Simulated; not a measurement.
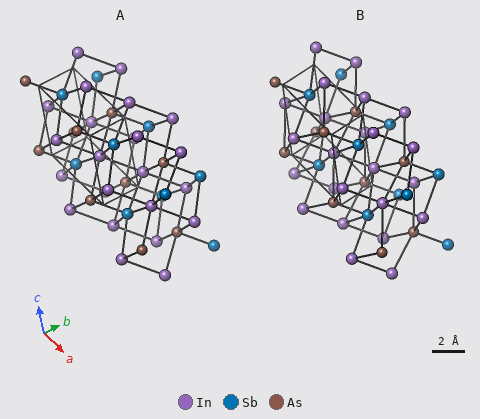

Two geometries of a crystal of In2SbAs (a generated structure, set up in I4mm) (coarse preliminary run), drawn at one scale. One is the start of a relaxation, the other its converged end. The picture is a ball-and-stick view of the cell of the calculation, repeated 2 × 1 × 1 with one cell outlined, seen slightly off an axis.

Computed with an electronic-structure code, DFT PBE, scalar-relativistic, plane waves, PAW. Settings: plane-wave cutoff 420 eV; k-point mesh 4 × 4 × 4; occupations gaussian; smearing width 0.1 eV; no spin polarisation; cell and atoms relaxed; force threshold 0.04 eV/Å; at most 70 steps.

### Which one is relaxed?

Structure A is the relaxed one. The energy falls by 133 meV per atom in 4 accepted moves (5 points after the start). Largest force component: 1.4 eV/Å at the start, 0.014 eV/Å at the end. The pressure goes from 1.83 to −0.01 GPa. At 1 point the geometry stayed and the basis and grid were re-selected for the new cell (energy shift of less than 0.05 meV per atom at most each time). The largest move relative to the cell is that of the Sb atom, 0.37 Å along [−1 −1 0]. Largest moves by element: Sb 0.37 Å, In 0.36 Å, As 0.35 Å. The drawn cell changes as follows: a = b = c 5.274 → 5.262 Å (−0.2 %), α 107.2° → 110.2°, β 107.2° → 110.2°, γ 114.0° → 108.0°; the volume changes by −0.2 %. Near-neighbour distances that change, for instance: In–In 2.871 → 3.093 Å, As–In 3.216 → 3.012 Å, As–Sb 2.471 → 2.642 Å, In–Sb 3.147 → 3.031 Å. Among the angles between lasting bonds that change: As–In–As 153.2° → 176.2°, In–As–In 153.2° → 176.2°, In–In–Sb 83.7° → 96.6°. The space group stays I4mm (No. 107). Cost: 37 s on 1 thread of Intel(R) Xeon(R) Processor @ 2.70GHz, with other jobs on the host, peak memory 0.41 GiB.
